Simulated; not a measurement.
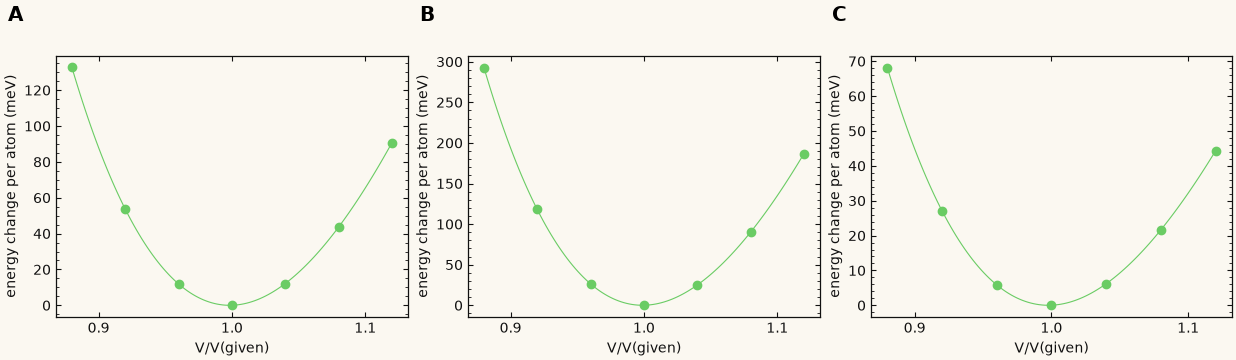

Each panel shows the energy change per atom against V/V(given) for one of these solids: Fe, Fd-3m (No. 227), 13.9 Å³/atom; Ir, P6/mmm (No. 191), 14.7 Å³/atom; Zn, P6/mmm (No. 191), 14.6 Å³/atom.

How it was computed, with an electronic-structure code: plane-wave DFT, scalar-relativistic PAW made under PBE with cores redone for the functional, no dispersion; the given relaxed cell is scaled uniformly, energy at zero smearing counts from the unscaled cell, pressure at the given Fermi-Dirac smearing is positive in compression. Level: r2SCAN, no spin polarisation.

Match the panels to the solids.

Answer. A is Fe (energy change per atom from 0 meV to 133 meV, V0 13.9 Å³/atom, B0 173 GPa); B is Ir (energy change per atom from 0 meV to 293 meV, V0 14.65 Å³/atom, B0 350 GPa); C is Zn (energy change per atom from 0.00 meV to 68.19 meV, V0 14.62 Å³/atom, B0 82.4 GPa).

For Fe, limits of the calculation: held non-magnetic: a magnetic state may lie lower.

Run times: 21 timed runs behind this (r2SCAN equation of state; inputs of 2 to 3 atoms) took 8.5 to 29 s of wall time each (median 19 s), on one thread of Intel Xeon Platinum 8259CL (Skylake/Cascade Lake). The hosts were shared, so the times are rough. The program was a development build.
